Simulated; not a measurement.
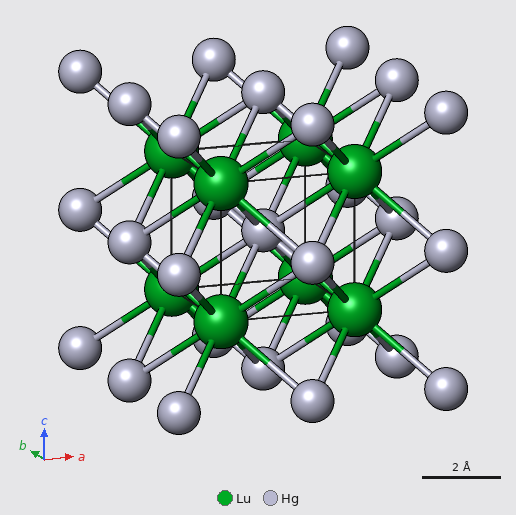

Ball-and-stick drawing of the structure, looking slightly off an axis. The edges of the conventional unit cell are marked. Every bond is drawn to its end, so some atoms lie outside the box.

LuHg, caesium chloride (CsCl, B2) type, space group Pm-3m (No. 221), a = 3.655 Å, b = 3.655 Å, c = 3.655 Å, α = 90.00°, β = 90.00°, γ = 90.00°. The structure comes from a structure type known for this compound. Earlier steps of the study may have refined or changed the cell and positions. The program was used for an electronic-structure calculation on it.

This one geometry was computed with an electronic-structure code (DFT, plane waves, PAW) at five levels of theory: PBE with spin-orbit coupling, r2SCAN, PBE, LDA and PBEsol.

Question: Which level gives the highest pressure at this volume, and what does that say about its equilibrium volume?

Answer: Highest: PBE (0.0 GPa), which points to the largest equilibrium volume. Lowest, with the smallest volume: LDA (-6.7 GPa). Levels within 0.5 GPa of each other can't be told apart.

Question: How does the band gap change with the level of theory?

Answer: All levels give a metal.

Question: Collect the results in a table.

Answer:
| level | cutoff (eV) | k-mesh of the run's cell | gap (eV) | pressure (GPa) |
| --- | --- | --- | --- | --- |
| PBE with spin-orbit coupling | 420 | 10×10×10 | metal | -1.0 |
| r2SCAN | 500 | 10×10×10 | metal | -2.2 |
| PBE | 420 | 10×10×10 | metal | 0.0 |
| LDA | 420 | 10×10×10 | metal | -6.7 |
| PBEsol | 420 | 10×10×10 | metal | -3.8 |

Gaps are taken on the k-mesh, the band path or extra points of each run.

Wall-clock times with 2 atoms in the input: PBE single point, 2.7 s; LDA single point, 3.3 s; PBEsol single point, 3.8 s; r2SCAN single point, 8.9 s; PBE single point with spin-orbit coupling, 30 s. They ran on 2 threads of Arm Neoverse V1. Launch command: `dft run input.yaml --threads 2 --pin off --max-ram 2662MiB --backend cpu --events-out ev --progress --plain --runs-dir out`. This isn't a like-for-like benchmark. The hosts were shared, so the times are rough. The program was a development build.
